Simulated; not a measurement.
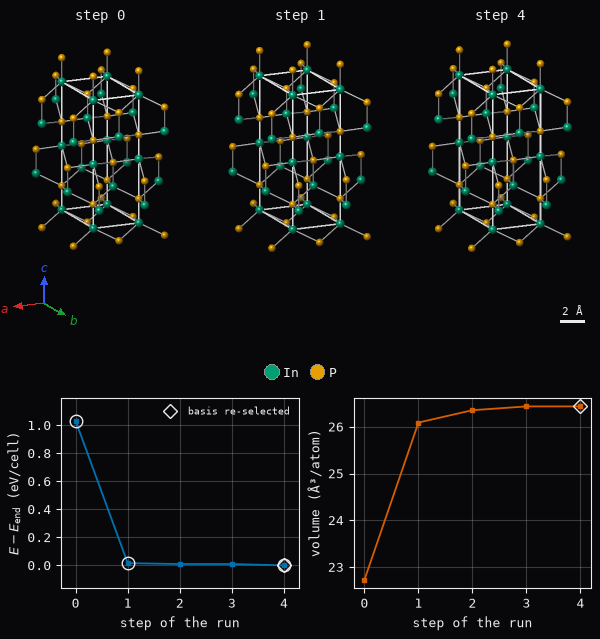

Frames of a relaxation of crystalline InP (built on the 4H polytype type), marked on the history of the run. Style: ball-and-stick. Shown: the cell of the calculation, from a free direction.

These are results of DFT, PBE, plane waves, PAW, not measurements. (plane-wave cutoff 420 eV; k-point mesh 6 × 6 × 2; occupations fermi dirac; smearing width 0.02 eV; no spin polarisation; cell and atoms relaxed; force threshold 0.005 eV/Å)

**What happens along the run?**

Over 3 accepted moves (4 points after the start) the energy falls by 1.031 eV per cell of the calculation. The largest force component goes from 0.06 to 0.0037 eV/Å. The pressure goes from 12.79 to 0.02 GPa. At 1 point the geometry stayed and the basis and grid were re-selected for the new cell (energy shift of 9.4 meV per cell of the calculation at most each time). The largest moves relative to the cell, 0.004 Å, are those of P atoms. Largest moves by element: P 0.004 Å, In 0.001 Å. The drawn cell changes as follows: a = b 4.006 → 4.210 Å (+5.1 %), c 13.083 → 13.780 Å (+5.3 %); the volume changes by +16.3 %. Some distances before and after: In–P 2.453 → 2.587 Å. The space group stays P6_3mc (No. 186). Cost: 15 s on 2 threads of AMD EPYC 7R13 Processor (Zen 3) (shared host), peak memory 0.5 GiB. Energy changes below include the shifts from bases selected anew. From step 0 to 1: volume +14.8 %, energy −1.016 eV per cell of the calculation. From step 1 to 4: volume +1.3 %, energy −15.6 meV per cell of the calculation.
